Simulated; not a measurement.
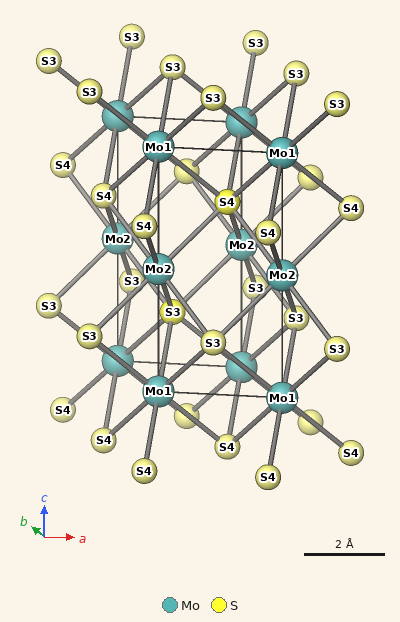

**Figure 1.** The input geometry (ball-and-stick view of the cell of the calculation, seen slightly off an axis; neighbours outside the cell are drawn fainter; atoms are numbered from 1 in the order of the input). An atom can appear more than once, as a periodic image.

**Run report: MoS, single-point calculation**

- system: MoS (4 atoms in the cell)
- method: DFT PBEsol+U, scalar-relativistic, plane waves, PAW, Ueff = 7 eV on Mo d, spin-polarised

The structure was built on a prototype by a generator; it need not be a known phase. It belongs to a series of runs on one base structure; here: large parallel starting moments. Figures and captions count atoms from 1; the log counts them from 0 in places.

The program's output
```
Mo: projections on atomic orbitals take those of the free atom [Ar 3d10] 4s2 4p6 4d5 5s1, of charge +0.00 (hamiltonian.pseudopotentials.projection_atoms); the dataset's partial waves leave at most 6.0e-6 of an orbital's norm unspanned inside its sphere
S: projections on atomic orbitals take those of the free atom [Ne] 3s2 3p4, of charge +0.00 (hamiltonian.pseudopotentials.projection_atoms); the dataset's partial waves leave at most 1.6e-7 of an orbital's norm unspanned inside its sphere
Engine: dft, x86_64-unknown-linux-gnu
Pseudopotentials: kind: paw
Pseudopotential: Mo, paw, valence charge 14, recommended cutoff 420 eV (normal), Mo.paw
Pseudopotential: S, paw, valence charge 6, recommended cutoff 420 eV (normal), S.paw
Functional definition: PBEsol
  exchange = pbesol_x
  correlation = pbesol_c
Crystal: 4 atoms, lattice volume = 56.448 Å³
Basis set: ecut = 420 eV, 1113 PW (Γ), exchange–correlation on 48×48×90 points (8 copies of the dense FFT grid, shifted against one another)
Bands: 29, of which v1, the nominal top of the filled ones, is band 20 counted from 1 (19 counted from 0)
Symmetry: 24 space group operations
Space group: P63/mmc (ITA 194), of the structure as read, at distance tolerance 3.8e-5 Å
Magnetic group: BNS 194.263 (UNI 1493), of the structure as read, at distance tolerance 3.8e-5 Å
k-points: 185 of 2592
Non-local potential: Mo, projectors of the file, l = 0: 3, l = 1: 2, l = 2: 2, l = 3: 1
Non-local potential: S, projectors of the file, l = 0: 2, l = 1: 2, l = 2: 2
PAW form: soft (Blöchl's): semilocal exchange-correlation on the pseudo side does not see the compensation charge
PAW frozen core: Mo, regenerated for the run's functional, and the local potential with it (the file was generated under x = pbe(κ = 0.804, μ = 0.2195149727645171), c = pbe(β = 0.06672455060314922))
PAW frozen core: S, regenerated for the run's functional, and the local potential with it (the file was generated under x = pbe(κ = 0.804, μ = 0.2195149727645171), c = pbe(β = 0.06672455060314922))
PAW one-centre angular grid: Mo, 590 points (default); XC on 64 Gauss nodes
PAW one-centre angular grid: S, 110 points (default); XC on 64 Gauss nodes
Initial density: superposition of atomic densities (chi_scale 0.1, normalization cell)
Starting moments: Σ|m| = 7 μB on 2 of 4 sites
Initial wavefunctions: pseudopotential atomic-orbital guess
Functional: x = pbesol(κ = 0.804, μ = 0.12345679012345678), c = pbesol(β = 0.046)
SCF iter   1: F=—  HF=-11550.916875 eV  |F-HF|=—  |Δ(HF+E_count)|=         —  Δρ=7.23e-2 (↑7.23e-2 ↓6.07e-2)  dr2=2.31e0  dr2_m=1.92e0  M=6.708 μB ∫|m|=6.922 μB  β_m=0.30  ethr=3.10e-3  ⟨swp⟩=5.8  Hψ=49116  notcnv=0
preconditioner: auto → Kerker (q_TF=auto, 2.576 Å⁻¹)  [metal: Δε(μ)=0.008 eV  Ē_g=11.294 eV  σ=0.050 eV  W_gap=0.09  n_scr=22 (ndim 8)  ℏωp=24.2 eV  f_vac=0.000  D(μ)=1.28/eV (n_scr^D=4)]
spin=Collinear: Kerker preconditioning applied to the charge; magnetization (m = ρ↑ − ρ↓) channel mixes plain (no charge-response kernel on spin).
SCF iter   2: F=—  HF=-11551.276958 eV  |F-HF|=—  |Δ(HF+E_count)|=   3.60e-1  Δρ=5.04e-2 (↑5.04e-2 ↓4.48e-2)  dr2=1.10e0  dr2_m=9.78e-1  M=6.647 μB ∫|m|=6.905 μB  β_m=0.30  ethr=3.10e-3  ⟨swp⟩=2.0  Hψ=16355  notcnv=0  defer=606
SCF iter   3: F=—  HF=-11551.374786 eV  |F-HF|=—  |Δ(HF+E_count)|=   9.78e-2  Δρ=3.32e-2 (↑2.68e-2 ↓3.32e-2)  dr2=4.20e-2  dr2_m=4.56e-1  M=6.535 μB ∫|m|=6.892 μB  β_m=0.30  ethr=2.75e-3  ⟨swp⟩=2.9  Hψ=18641  notcnv=0  defer=606
SCF iter   4: F=—  HF=-11551.603433 eV  |F-HF|=—  |Δ(HF+E_count)|=   2.29e-1  Δρ=2.34e-2 (↑2.21e-2 ↓2.34e-2)  dr2=1.85e-2  dr2_m=2.62e-1  M=6.471 μB ∫|m|=6.831 μB  β_m=0.30  ethr=1.05e-4  ⟨swp⟩=2.1  Hψ=20773  notcnv=0  defer=645
SCF iter   5: F=—  HF=-11551.739177 eV  |F-HF|=—  |Δ(HF+E_count)|=   1.36e-1  Δρ=1.72e-2 (↑1.72e-2 ↓1.64e-2)  dr2=1.50e-3  dr2_m=1.46e-1  M=6.396 μB ∫|m|=6.775 μB  β_m=0.30  ethr=4.62e-5  ⟨swp⟩=2.1  Hψ=19153  notcnv=0  defer=645
SCF iter   6: F=—  HF=-11551.822710 eV  |F-HF|=—  |Δ(HF+E_count)|=   8.35e-2  Δρ=1.33e-2 (↑1.33e-2 ↓1.22e-2)  dr2=1.82e-3  dr2_m=8.36e-2  M=6.342 μB ∫|m|=6.724 μB  β_m=0.30  ethr=3.76e-6  ⟨swp⟩=2.0  Hψ=19498  notcnv=0  defer=645
SCF iter   7: F=—  HF=-11551.874057 eV  |F-HF|=—  |Δ(HF+E_count)|=   5.13e-2  Δρ=9.74e-3 (↑9.74e-3 ↓9.35e-3)  dr2=4.62e-4  dr2_m=4.70e-2  M=6.298 μB ∫|m|=6.683 μB  β_m=0.30  ethr=3.76e-6  ⟨swp⟩=2.2  Hψ=19562  notcnv=0  defer=644
SCF iter   8: F=—  HF=-11551.907062 eV  |F-HF|=—  |Δ(HF+E_count)|=   3.30e-2  Δρ=7.69e-3 (↑7.69e-3 ↓7.04e-3)  dr2=6.44e-4  dr2_m=2.79e-2  M=6.254 μB ∫|m|=6.639 μB  β_m=0.30  ethr=1.16e-6  ⟨swp⟩=2.0  Hψ=18527  notcnv=0  defer=630
SCF iter   9: F=—  HF=-11551.929059 eV  |F-HF|=—  |Δ(HF+E_count)|=   2.20e-2  Δρ=6.07e-3 (↑6.07e-3 ↓5.41e-3)  dr2=5.40e-4  dr2_m=1.69e-2  M=6.213 μB ∫|m|=6.598 μB  β_m=0.30  ethr=1.16e-6  ⟨swp⟩=2.0  Hψ=17365  notcnv=0  defer=630
SCF iter  10: F=—  HF=-11551.944298 eV  |F-HF|=—  |Δ(HF+E_count)|=   1.52e-2  Δρ=4.82e-3 (↑4.82e-3 ↓4.24e-3)  dr2=4.40e-4  dr2_m=1.04e-2  M=6.180 μB ∫|m|=6.563 μB  β_m=0.30  ethr=1.16e-6  ⟨swp⟩=2.1  Hψ=16062  notcnv=0  defer=631
SCF iter  11: F=—  HF=-11551.954919 eV  |F-HF|=—  |Δ(HF+E_count)|=   1.06e-2  Δρ=3.51e-3 (↑3.51e-3 ↓3.48e-3)  dr2=7.26e-6  dr2_m=6.32e-3  M=6.155 μB ∫|m|=6.534 μB  β_m=0.30  ethr=1.10e-6  ⟨swp⟩=2.1  Hψ=16590  notcnv=0  defer=631
Mixer restart at iter 11: flushing history
spin-set hold released at iteration 11 (site moments contracting): the magnetisation degrees of freedom join the quasi-Newton model from the next iteration; the mixer history was flushed
SCF iter  12: F=—  HF=-11551.962646 eV  |F-HF|=—  |Δ(HF+E_count)|=   7.73e-3  Δρ=2.97e-3 (↑2.97e-3 ↓2.76e-3)  dr2=7.15e-5  dr2_m=4.23e-3  M=6.132 μB ∫|m|=6.506 μB  β_m=0.43  ethr=1.82e-8  ⟨swp⟩=3.1  Hψ=21119  notcnv=0  defer=634
SCF iter  13: F=—  HF=-11551.981761 eV  |F-HF|=—  |Δ(HF+E_count)|=   1.91e-2  Δρ=1.83e-3 (↑1.83e-3 ↓1.46e-3)  dr2=4.79e-4  dr2_m=1.17e-3  M=6.015 μB ∫|m|=6.381 μB  β_m=0.40  ethr=1.82e-8  ⟨swp⟩=3.7  Hψ=26841  notcnv=0  defer=637
SCF iter  14: F=—  HF=-11551.995223 eV  |F-HF|=—  |Δ(HF+E_count)|=   1.35e-2  Δρ=1.09e-3 (↑1.09e-3 ↓9.38e-4)  dr2=4.52e-4  dr2_m=3.13e-4  M=5.847 μB ∫|m|=6.204 μB  β_m=0.78  ethr=1.82e-8  ⟨swp⟩=3.8  Hψ=28002  notcnv=0  defer=645
SCF iter  15: F=—  HF=-11551.996627 eV  |F-HF|=—  |Δ(HF+E_count)|=   1.40e-3  Δρ=7.31e-4 (↑7.31e-4 ↓6.80e-4)  dr2=8.03e-5  dr2_m=2.20e-4  M=5.673 μB ∫|m|=6.000 μB  β_m=0.89  ethr=1.82e-8  ⟨swp⟩=4.3  Hψ=29586  notcnv=0  defer=648
SCF iter  16: F=—  HF=-11551.998654 eV  |F-HF|=—  |Δ(HF+E_count)|=   2.03e-3  Δρ=1.64e-4 (↑1.10e-4 ↓1.64e-4)  dr2=9.42e-6  dr2_m=7.25e-6  M=5.736 μB ∫|m|=6.070 μB  β_m=0.95  ethr=1.82e-8  ⟨swp⟩=3.1  Hψ=23658  notcnv=0  defer=652
SCF iter  17: F=—  HF=-11551.998713 eV  |F-HF|=—  |Δ(HF+E_count)|=   5.90e-5  Δρ=3.76e-5 (↑3.43e-5 ↓3.76e-5)  dr2=1.82e-6  dr2_m=3.22e-7  M=5.747 μB ∫|m|=6.083 μB  β_m=0.97  ethr=1.82e-8  ⟨swp⟩=2.4  Hψ=17446  notcnv=0  defer=652
SCF iter  18: F=—  HF=-11551.998715 eV  |F-HF|=—  |Δ(HF+E_count)|=   2.48e-6  Δρ=1.78e-5 (↑1.78e-5 ↓1.45e-5)  dr2=3.71e-7  dr2_m=6.23e-8  M=5.746 μB ∫|m|=6.081 μB  β_m=0.99  ethr=4.55e-9  ⟨swp⟩=2.2  Hψ=14707  notcnv=0  defer=652
iter 19 did not close the SCF: its close was put off for a magnetic moment that had not settled (scf_convergence_deferred on its scf_iter line)
SCF iter  19: F=-11551.998716 eV  HF=-11551.998716 eV  |F-HF|=6.23e-8  |Δ(HF+E_count)|=   2.96e-7  Δρ=7.52e-6 (↑6.32e-6 ↓7.52e-6)  dr2=2.28e-8  dr2_m=1.84e-8  M=5.744 μB ∫|m|=6.079 μB  β_m=0.99  ethr=2.50e-10  ⟨swp⟩=11.7  Hψ=71907  notcnv=0
SCF iter  20: F=-11551.998716 eV  HF=-11551.998716 eV  |F-HF|=1.60e-9  |Δ(HF+E_count)|=   1.48e-7  Δρ=1.04e-6 (↑7.06e-7 ↓1.04e-6)  dr2=9.83e-10  dr2_m=1.11e-10  M=5.745 μB ∫|m|=6.080 μB  ethr=5.69e-11  ⟨swp⟩=5.1  Hψ=53804  notcnv=0
SCF 1 converged in 20 iterations: F = -11551.998716 eV  dr2 = 9.83e-10
  greatest PAW one-centre occupation: 0.999 electrons in one spin orbital (limit 2), on the Mo atom at site 1 (counted from 0), in its partial waves of l = 0
Symmetry: 12 space group operations
k-points: 266 of 2592
Initial density: read from a saved state, or passed on in memory by an earlier SCF of this step, an earlier step, the calling program or the single point that the run made first
Starting moments: Σ|m| = 7 μB on 2 of 4 sites; this step starts from the density that it was given
Initial wavefunctions: those read from a saved state, or passed on in memory by an earlier step or the calling program
iter 1 solved again at ethr=2.46e-12 eV; its pass at ethr=2.50e-6 eV (dr2=9.83e-10 eV) is discarded
SCF iter   1: F=—  HF=-11551.998716 eV  |F-HF|=—  |Δ(HF+E_count)|=         —  Δρ=1.04e-6 (↑7.06e-7 ↓1.04e-6)  dr2=9.83e-10  dr2_m=1.11e-10  M=5.745 μB ∫|m|=6.080 μB  ethr=2.46e-12  ⟨swp⟩=1.0  Hψ=76363  notcnv=0
preconditioner: auto → Kerker (q_TF=auto, 2.576 Å⁻¹)  [metal: Δε(μ)=0.013 eV  Ē_g=10.964 eV  σ=0.050 eV  W_gap=0.14  n_scr=22 (ndim 8)  ℏωp=24.2 eV  f_vac=0.000  D(μ)=1.13/eV (n_scr^D=2)]
spin=Collinear: Kerker preconditioning applied to the charge; magnetization (m = ρ↑ − ρ↓) channel mixes plain (no charge-response kernel on spin).
SCF iter   2: F=-11551.998716 eV  HF=-11551.998716 eV  |F-HF|=4.55e-10  |Δ(HF+E_count)|=   2.71e-9  Δρ=5.05e-7 (↑3.05e-7 ↓5.05e-7)  dr2=1.40e-10  dr2_m=4.77e-11  M=5.745 μB ∫|m|=6.080 μB  ethr=2.46e-12  ⟨swp⟩=1.0  Hψ=59484  notcnv=0
SCF 2 converged in 2 iterations: F = -11551.998716 eV  dr2 = 1.40e-10
SCF converged after 20 iterations
Magnetization: 5.7449 μB (22.8724 up, 17.1276 down)
Absolute magnetization: 6.0809 μB (∫|ρ↑−ρ↓|, with the PAW one-centre terms)
Spin contamination: 0.1564 ħ² per cell (⟨S²⟩ above its minimum at these occupations)
Per-site moments (μB) at R_I (Å): [(2.1540548433764877, 1.0066888861632526), (2.154054843376485, 1.0066888861632526), (-0.048838077370705675, 1.0066888861632526), (-0.048838077370705606, 1.0066888861632526)]
Free energy (F): -11551.998716 eV
Harris-Foulkes:  -11551.998716 eV  (|F-HF|=1.60e-9)
Internal energy: -11551.997302 eV  (E = F + TS)
E sigma→0 (E₀):  -11551.998009 eV
Entropy (-TS):   -0.001413 eV (-0.353 meV/atom)
Fermi energy:    18.423964 eV
--- Per-component energies (eV) ---
  E_band       = -97.784379
  E_kinetic    = 1127.380431
  E_local      = -2011.111160  (includes V_loc(G=0)·N_el)
  E_nonlocal   = 356.502144
  E_hartree    = 698.198195
  E_xc         = -565.806821
  E_vxc        = -643.303061  (∫ρ·V_xc dr)
  E_hubbard    = 9.889240  (on-site DFT+U / exact-exchange correction)
  E_vhub       = -17.037048  (the Hubbard potential's part of the band-sum identity)
  E_paw        = -7461.356274  (= ΣΔE_a)
  E_vpaw       = -306.612463  (= ΣTr[D̂ρ^β])
  E_aug_tail   = 0.000086  (compensation charges beyond the density's cutoff)
  E_ewald      = -3706.235641
  E_core_change = 0.542497  (= ΣΔE_core)
  E_smearing   = -0.001413  (= −TS)
  E_closure    = -0.000000  (closes the sum)
  Σ components = -11551.998716   (vs F -11551.998716, Δ=0.00e0)
--- Forces (eV/Å), atoms counted from 1 ---
  atom   1  Mo    -0.00000000    -0.00000000     0.00000000
  atom   2  Mo    -0.00000000    -0.00000000     0.00000000
  atom   3  S      0.00000000    -0.00000000     0.00000000
  atom   4  S      0.00000000     0.00000000     0.00000000
  max |Σ_I F_I| component: 7.40e-17 eV/Å
--- Stress (GPa, compression-positive) ---
       45.404869      -0.000000       0.000000
       -0.000000      45.404869       0.000000
        0.000000       0.000000      33.145382
  P = ⅓ Tr σ = 41.3184 GPa (413.184 kbar)
--- Band table (eV; the first three rows and the last of 370) ---
  k-point 0 ↑: bands = ["-43.5429", "-43.5191", "-17.9815", "-17.7070", "-17.7070", "-17.6811", "-17.6811", "-17.6727", "1.3909", "3.2211", "7.9877", "9.8695", "11.3511", "11.3511", "12.5487", "12.5487", "13.5379", "13.5379", "14.1549", "15.7876", "16.2402", "16.2402", "16.5696", "16.5696", "21.6602", "21.6602", "21.7799", "22.2423", "25.3479"]
  k-point 1 ↑: bands = ["-43.5402", "-43.5187", "-17.9714", "-17.7060", "-17.7060", "-17.6860", "-17.6821", "-17.6821", "1.4473", "3.1267", "8.0977", "9.8505", "11.3866", "11.3866", "12.4875", "12.4875", "13.5924", "13.5924", "14.1004", "15.5970", "15.8004", "15.8004", "17.0700", "17.0700", "21.4571", "21.4571", "21.9793", "22.4347", "25.5212"]
  k-point 2 ↑: bands = ["-43.5338", "-43.5181", "-17.9419", "-17.7230", "-17.7033", "-17.7033", "-17.6849", "-17.6849", "1.6112", "2.8767", "8.3994", "9.7691", "11.4906", "11.4906", "12.3234", "12.3234", "13.7539", "13.7539", "14.0036", "15.1414", "15.2772", "15.2772", "17.7730", "17.7730", "20.9180", "20.9180", "22.4616", "22.9434", "25.9418"]
  k-point 184 ↓: bands = ["-41.7551", "-41.7551", "-16.0191", "-16.0191", "-16.0122", "-16.0122", "-16.0069", "-16.0069", "4.1721", "4.1721", "11.4695", "11.4695", "11.8612", "11.8612", "12.5446", "12.5446", "19.2117", "19.2117", "20.5016", "20.5016", "21.5546", "21.5546", "22.3811", "22.3811", "24.8407", "24.8407", "24.9285", "24.9285", "26.4207"]
Occupation matrices written to [file]
--- Löwdin populations: 4 sites ---
  site symbol       q [e]    m [muB]
     0     Mo     13.7292     2.9682
     1     Mo     13.7292     2.9682
     2      S      6.1261    -0.1296
     3      S      6.1261    -0.1296
  spilling = 0.007234 (of n_electrons = 40.000000)
```

File populations.tsv
```
# site	symbol	l	j	q_up	q_dn
# orbitals = lowdin
# n_electrons = 40.000000
# spilling = 0.007234
# projection_atom_Mo: [Ar 3d10] 4s2 4p6 4d5 5s1
# projection_atom_S: [Ne] 3s2 3p4
0	Mo	0_4S	-	0.983124	0.982618
0	Mo	0_5S	-	0.268440	0.228723
0	Mo	1_4P	-	2.995454	2.995122
0	Mo	2_4D	-	4.101718	1.174038
1	Mo	0_4S	-	0.983124	0.982618
1	Mo	0_5S	-	0.268440	0.228723
1	Mo	1_4P	-	2.995454	2.995122
1	Mo	2_4D	-	4.101718	1.174038
2	S	0_3S	-	0.791553	0.795523
2	S	1_3P	-	2.206668	2.332345
3	S	0_3S	-	0.791553	0.795523
3	S	1_3P	-	2.206668	2.332345
```

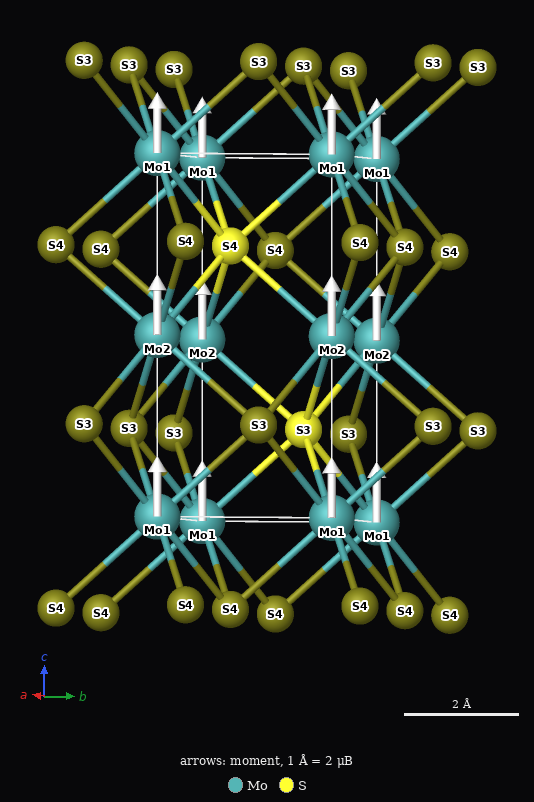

**Figure 2.** Magnetic moments of the sites as white arrows (ball-and-stick view of the cell of the calculation, seen at an oblique angle; neighbours outside the cell are drawn fainter; atoms are numbered from 1 in the order of the input); small moments hardly show. The run is collinear, so the axis drawn is arbitrary. Site moments: Mo1, Mo2 (2.15 μB). They are counted near the atoms and needn't add up to the moment of the cell.

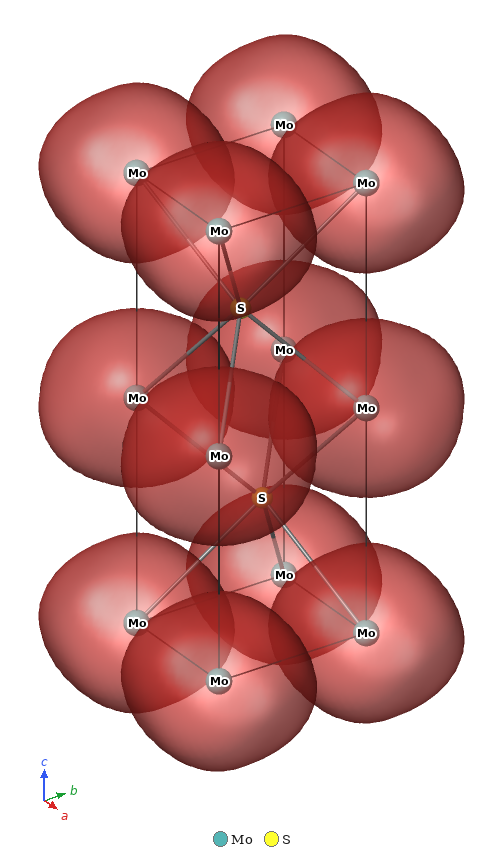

**Figure 3.** Isosurfaces of the spin density at +0.08 (red) and −0.08 e/Å³ (blue), seen slightly off an axis. Sticks mark near contacts. The outline is the cell set on symmetry axes. The cell of the calculation (4 atoms) carries 5.7 μB net. Only one sign reaches the isovalue. In a PAW calculation such maps are meaningful between the atoms, not at the nuclei.

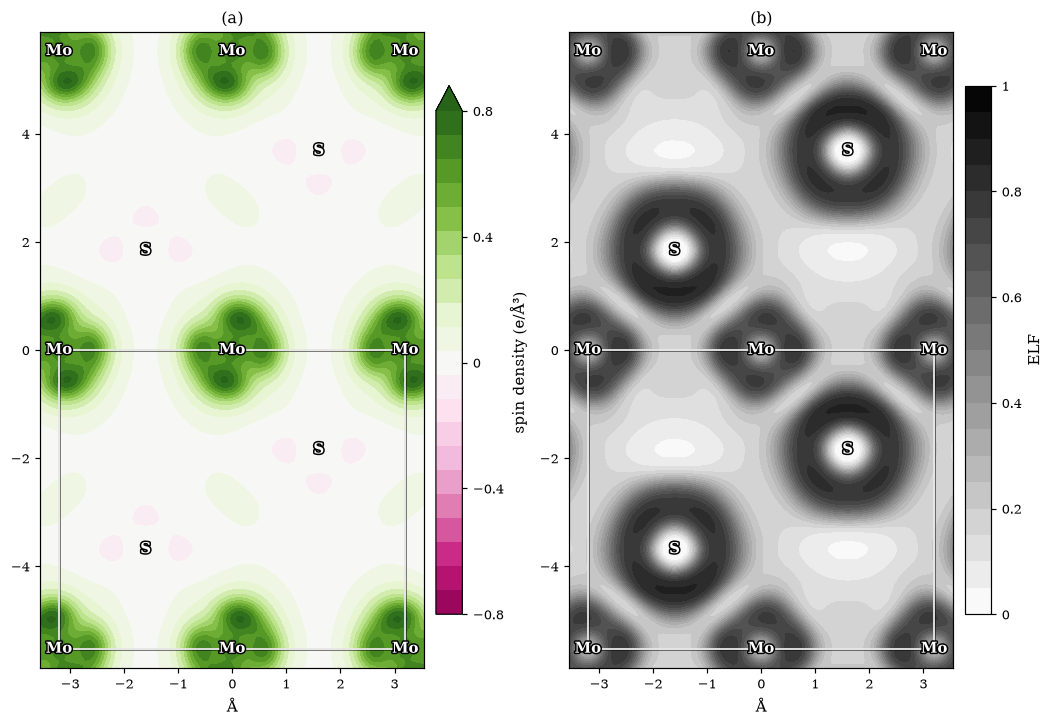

**Figure 4.** (a) magnetisation density (up minus down); (b) electron localisation function on the (110) plane of the conventional cell. The section cuts through Mo and S sites. Mo–S (2.44 Å): the ELF is about 0.30 at the midpoint. The strong features right at Mo lie inside the PAW spheres (semicore, d or f shells) and say nothing about bonding. The cell of the calculation (4 atoms) carries 5.7 μB net.

The run was set up as follows.

The input
```yaml
crystal:
  lattice:
    - [3.190387841, 0.0, 0.0]
    - [-1.5951939205, 2.7629569182, 0.0]
    - [0.0, 0.0, 6.4037196669]
  atoms:
    - { symbol: Mo, position: [0.0, 0.0, 0.0], spin: 3.5 }
    - { symbol: Mo, position: [0.0, 0.0, 0.5], spin: 3.5 }
    - { symbol: S, position: [0.3333333333, 0.6666666667, 0.25] }
    - { symbol: S, position: [0.6666666667, 0.3333333333, 0.75] }
basis:
  ecutwfc: 420
kpoints:
  mp_grid: { grid: [18, 18, 8] }
hamiltonian:
  xc: pbesol
  hubbard: { sites: [{ species: Mo, l: d, u_eff: 7.0 }] }
scf:
  occupations: { method: gaussian, width: 0.05 }
output:
  forces: true
  stress: true
  eigenvalues: true
  populations: true
  write_density: true
  write_potential: true
  elf: true
  volumetric_format: npy
magnetization:
  spin_polarized: true
```

Command:
```bash
dft run input.yaml --threads 1 --pin off --max-ram 2560MiB --backend cpu --events-out ev --progress --plain --runs-dir out
```

Summary

- outcome: converged
- space group (tolerance 0.01 Å): P6₃/mmc (194)
- electrons treated: 40
- free energy: −11551.9987 eV
- Fermi energy: 18.424 eV
- gap on the k-point mesh: none (metallic)
- net moment of the cell: 5.74 μB
- integrated absolute moment: 6.08 μB
- pressure: 41.32 GPa
- largest force (length of the vector): under 0.001 eV/Å
- hardware: 1 thread of Intel Xeon @ 2.50GHz (Skylake/Cascade Lake), 189 GiB of memory available, shared host
- wall time: 4.2 min
- peak memory: 1.2 GiB

Notes

The electronic state found may not be the lowest one. Notes on the run: the search outside the symmetry group is no proof of a minimum. The cell is under a pressure of 41 GPa at this level, so it is not at its volume of zero pressure.
